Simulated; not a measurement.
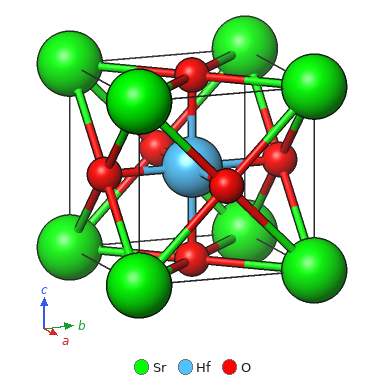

System: SrHfO₃, space group Pm-3m (No. 221) (cell built by us, not taken from a database). The picture shows the cell.

Structure:
```yaml
crystal:
  lattice:
    - [4.11806, 0.00000, 0.00000]
    - [0.00000, 4.11806, 0.00000]
    - [0.00000, 0.00000, 4.11806]
  atoms:
    - { symbol: Sr, position: [0.00000, 0.00000, 0.00000] }
    - { symbol: Hf, position: [0.50000, 0.50000, 0.50000] }
    - { symbol: O, position: [0.50000, 0.50000, 0.00000] }
    - { symbol: O, position: [0.50000, 0.00000, 0.50000] }
    - { symbol: O, position: [0.00000, 0.50000, 0.50000] }
```

How it was computed, with an electronic-structure code: Born effective charges by linear response at the zone centre, in units of the proton charge, Cartesian axes of the given cell; DFT, r2SCAN, plane waves, PAW. Level: r2SCAN, no spin polarisation.

periodic directions 3; potentials PAW; wave cutoff 500 eV; k mesh 6×6×6.

Describe the result: the mean Born effective charge of each atom. The cases: Sr; Hf; O 1; O 2; O 3.

The largest in size is that of Hf, 5.67 e, and the charges add up to 0.00 e. O 1, O 2 and O 3 are equally anisotropic; for O 1: its diagonal components run from −4.54 to −1.84 e.

```csv
atom,mean Born effective charge (e),Born charge xx (e),Born charge zz (e)
Sr,2.546,2.546,2.546
Hf,5.673,5.673,5.673
O 1,-2.740,-1.841,-4.538
O 2,-2.740,-1.841,-1.841
O 3,-2.740,-4.538,-1.841
```

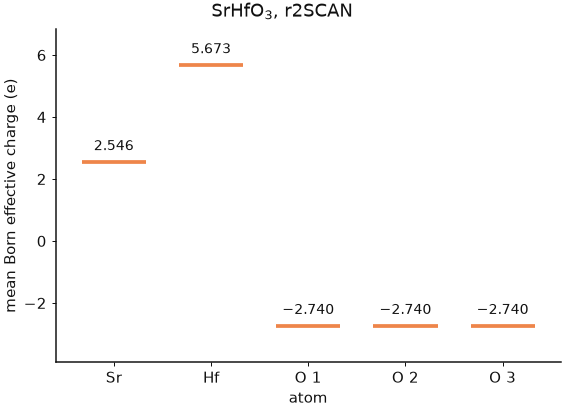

Limits of the calculation: empty bands loosely converged; reference bands not vouched for.

The run behind this (5 atoms in its input) needed 29 s on one NVIDIA H100 GPU, with 2 threads of AMD EPYC 7R13 (Zen 3). The host was shared with other jobs. The program was a development build.
